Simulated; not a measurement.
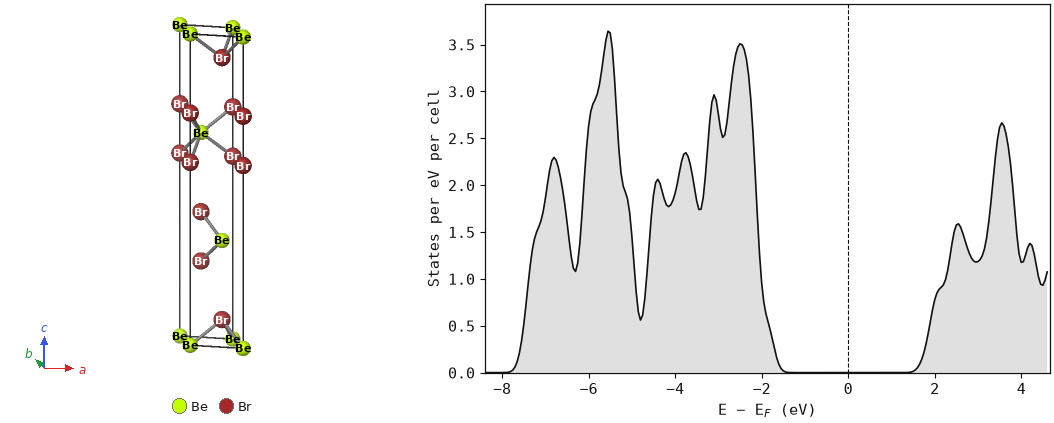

Density of states, beside the structure. Energies are counted from the Fermi level. The curve is built from the levels of the k mesh with Gaussians 0.3 eV wide, which also blur the band edges.

The material is BeBr₂, space group R3m (No. 160), 3 atoms in the cell, 3R (MoS2) bulk type; a = 6.74 Å, b = 6.74 Å, c = 6.74 Å, α = 29.50°, β = 29.50°, γ = 29.50°.

DFT, r2SCAN+rVV10, plane waves, PAW, no spin polarisation, 10×10×10 k mesh, 500 eV cutoff.

Q: Metal or insulator, going by the density of states?

A: There is a gap; over the k points computed it is 3.47 eV (indirect; the smallest direct gap is 4.00 eV).

Q: How wide is the upper valence band?

A: The upper group of valence states starts about 5.8 eV under the valence-band top (which lies at −1.7 eV on this axis), with a gap beneath it; it holds about 12 electrons a cell.

The r2SCAN+rVV10 single point behind this (3 atoms in its input) took 17 s of wall time on 2 threads of Arm Neoverse V2, with a peak memory of 0.64 GiB. The host was shared with other jobs. The program was a development build.
